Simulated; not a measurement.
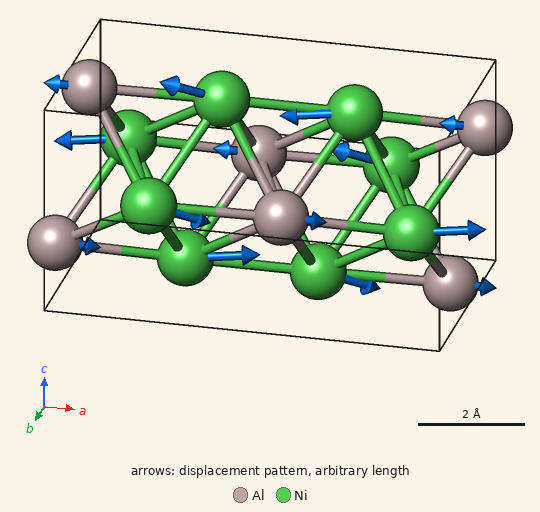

The lowest optical mode of crystalline AlNi2 (a generated structure), space group Cmcm (No. 63), at the zone centre. Displacements are drawn as blue arrows; their common scale and sign are arbitrary. A ball-and-stick model of the conventional cell (2 times the calculation's cell), seen from a free direction. Lengths and directions refer to the drawn axes.

Theory: DFT PBE, scalar-relativistic, plane waves, PAW.

Input file:
```yaml
crystal:
  lattice:
    - [3.8686887517, -2.1840421623, 0.0]
    - [3.8686887517, 2.1840421623, 0.0]
    - [0.0, 0.0, 4.1635543875]
  atoms:
    - { symbol: Al, position: [0.1960321805, 0.8039678195, 0.25] }
    - { symbol: Al, position: [0.8039678195, 0.1960321805, 0.75] }
    - { symbol: Ni, position: [0.5103085192, 0.1538734612, 0.25] }
    - { symbol: Ni, position: [0.8461265388, 0.4896914808, 0.25] }
    - { symbol: Ni, position: [0.1538734612, 0.5103085192, 0.75] }
    - { symbol: Ni, position: [0.4896914808, 0.8461265388, 0.75] }
basis:
  ecutwfc: 420
kpoints:
  mp_grid: { grid: [10, 10, 10] }
hamiltonian:
  xc: pbe
scf:
  occupations: { method: fermi_dirac, width: 0.15 }
output:
  eigenvalues: true
phonons:
  method: dfpt
  eigenvectors: true
  qmesh: [2, 2, 2]
  temperatures: { t_max: 1000, t_step: 100 }
  qpath:
    path:
      - [[0.0, 0.0, 0.0], [0.5, 0.5, 0.0], [0.32967727, 0.67032273, 0.0]]
      - [[-0.32967727, 0.32967727, 0.0], [0.0, 0.0, 0.0], [0.0, 0.0, 0.5], [-0.32967727, 0.32967727, 0.5]]
      - [[0.32967727, 0.67032273, 0.5], [0.5, 0.5, 0.5], [0.5, 0.5, 0.0]]
      - [[0.0, 0.0, 0.0], [0.0, 0.5, 0.0], [0.0, 0.5, 0.5], [0.0, 0.0, 0.5], [0.5, 0.5, 0.5]]
    npoints: 8
```

Run as
```bash
dft run input.yaml --threads 4 --pin off --max-ram 8192MiB --backend cpu --events-out ev --progress --plain --runs-dir out
```

The frequencies depend somewhat on the k-mesh and the smearing.

### Is the structure stable against all modes at this point?

Yes: this softest mode has a real frequency, and so have all others here. That speaks for this wave vector alone: the rest of the zone isn't judged here. This is the B₁g mode at 17.3 meV, the lowest optical level, Raman-active by symmetry. Atoms of one kind move against one another, with no net shift of any sublattice; the kinetic energy is shared as Ni 95 %, Al 5 %.

Cost: the PBE phonon run behind this needed 25 min of wall time on 4 threads of Arm Neoverse V1, with a peak memory of 2.9 GiB. The host was shared with other jobs. The program was a development build.
